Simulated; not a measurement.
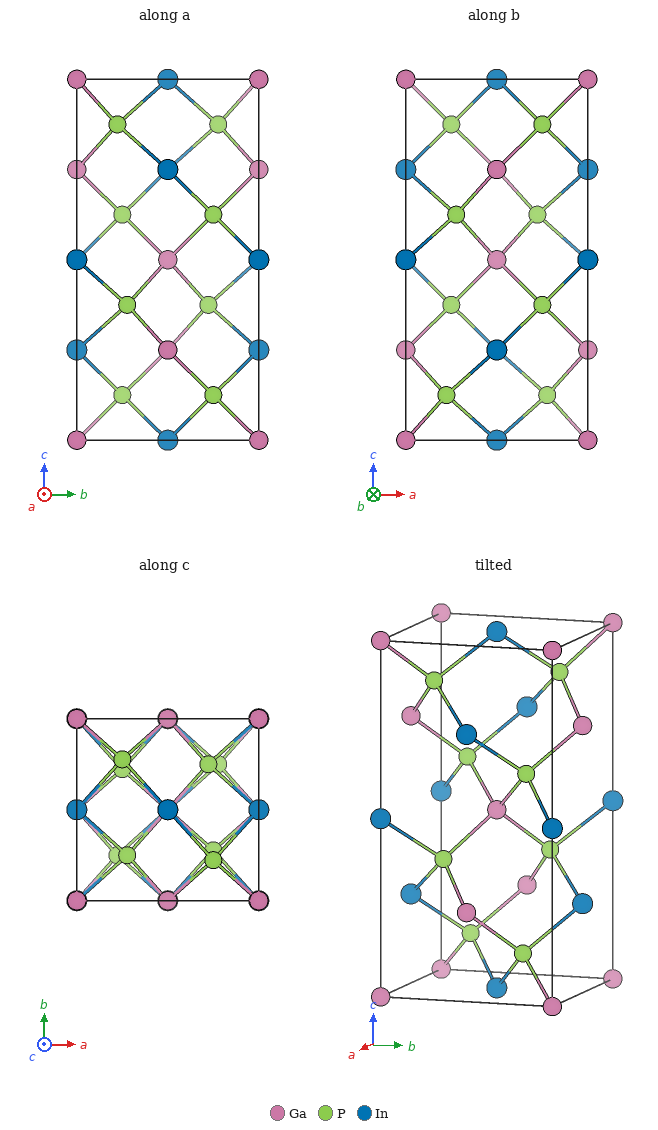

Ball-and-stick drawing of the structure, looking along the a axis, along the b axis, along the c axis and slightly off an axis. The conventional unit cell is outlined; an atom on or near a face, edge or corner is repeated at each equivalent position.

Lattice parameters: a = 5.691 Å, b = 5.691 Å, c = 11.284 Å, α = 90.00°, β = 90.00°, γ = 90.00°. Put a along x and b in the xy plane.

### Transcribe the picture into a POSCAR file, with free fractional coordinates to two decimals.

```
Ga P In
1.0
     5.691    0.000    0.000
     0.000    5.691    0.000
     0.000    0.000   11.284
Ga P In
4 8 4
Direct
  0.00 0.00 0.00
  0.00 0.50 0.25
  0.50 0.50 0.50
  0.50 0.00 0.75
  0.22 0.25 0.1250
  0.25 0.72 0.3750
  0.78 0.75 0.1250
  0.75 0.28 0.3750
  0.72 0.75 0.6250
  0.75 0.22 0.8750
  0.28 0.25 0.6250
  0.25 0.78 0.8750
  0.50 0.50 0.00
  0.50 0.00 0.25
  0.00 0.00 0.50
  0.00 0.50 0.75
```

The structure comes from a structure type filled with these elements by a generator (whether the compound takes this form wasn't checked). Earlier steps of the study, as a rule a relaxation of our own, may have changed the cell and positions, so they can lie some per cent off the listed ones. It was the input of a calculation with the program.
